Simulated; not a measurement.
System: Mn₃ZnN, space group P1 (No. 1), 5 atoms in the cell.

```
Mn Zn N
1.0
     3.83366    0.01483    0.02931
     0.01483    3.83132   -0.00086
     0.02931   -0.00086    3.84076
Mn Zn N
3 1 1
Cartesian
  3.8495 1.9045 1.9629
  1.9889 0.0761 1.9821
  1.8920 1.9303 0.0791
  0.0135 0.0032 0.0334
  1.9228 1.9654 1.9789
```

DFT with LDA, PAW plane waves, 5×5×5 k mesh, 420 eV cutoff.

What Bader charges does it give?

The Bader charges are Mn +0.54 e, Zn −0.14 e and N −1.48 e. Summed over the cell, Mn gives up most (1.6 e) and N takes most (1.5 e). Zn has the largest basins, 13.9 Å³ on average, and N the smallest, 8.4 Å³.

The run is magnetic, with moments that cancel, so time reversal doesn't pair the spinor levels. The atoms aren't at rest in this cell (largest force 0.6 eV/Å), so the relaxed material can differ. The cell is at −17 GPa in this functional.

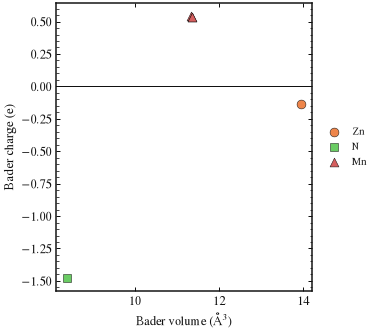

Bader charges of the atoms (positive: electrons lost), against the volumes of their basins.

The run behind this (5 atoms in its input) took 88 s on 2 threads (processor not recorded). The program was a development build.
